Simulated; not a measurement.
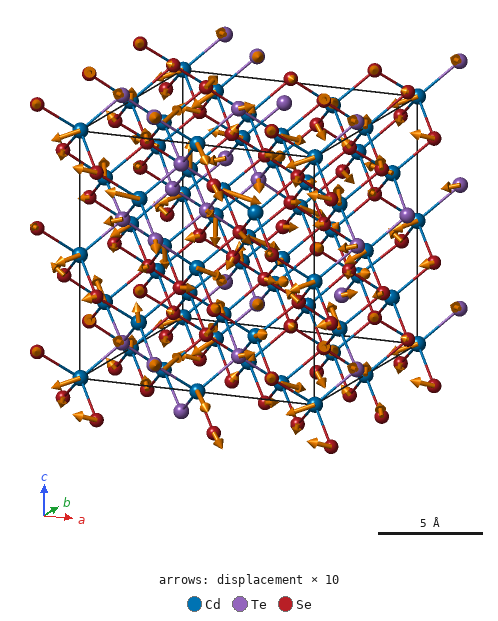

This is a relaxation of a crystal of Cd$_{32}$Te$_{8}$Se$_{24}$ (a generated structure, set up in P1). The starting structure is drawn; orange arrows show the displacements, 10 times their true length.

A ball-and-stick model of the cell of the calculation, seen slightly off an axis.

Level of theory: DFT, PBEsol, PAW, plane waves. Settings: plane-wave cutoff 420 eV; k-point mesh 1 × 1 × 1; mesh shifted by (0.25, 0.25, 0.25); no spin polarisation; cell relaxed at fixed shape; force threshold 0.03 eV/Å; at most 80 steps.

> Atoms of which element are displaced furthest, and by how much?

Cadmium: up to 0.20 Å, against 0.13 Å for selenium.

> Describe the change and its energy.

The largest move is that of a Cd atom, 0.20 Å roughly along [3 0 −1]. Largest moves by element: Cd 0.20 Å, Se 0.13 Å, Te 0.10 Å. The cell stays as it was. Near-neighbour distances that change, for instance: Cd–Te 2.632 → 2.775 Å, Cd–Te 2.654 → 2.796 Å, Cd–Te 2.644 → 2.784 Å, Cd–Te 2.652 → 2.772 Å. Among the angles between lasting bonds that change: Cd–Se–Cd 111.4° → 103.7°, Cd–Se–Cd 109.6° → 103.6°, Te–Cd–Te 110.0° → 104.1°. The space group stays P1 (No. 1). Over 4 geometry steps the energy falls by 26.3 meV per atom. Largest force component: 1.1 eV/Å at the start, 0.015 eV/Å at the end. The pressure goes from 0.42 to 0.00 GPa.

Timing: the run behind this (64 atoms in its input) took 6.7 s of wall time on one NVIDIA GB200 GPU, with 8 threads of Arm Neoverse V2. The command was `dft run in.yaml --threads 8 --pin off --max-ram 118750MiB --runs-dir r --events-out ev --progress --plain --backend cuda --devices 0, --max-vram 170GiB`. The host was shared, so the time is rough. The program was a development build.
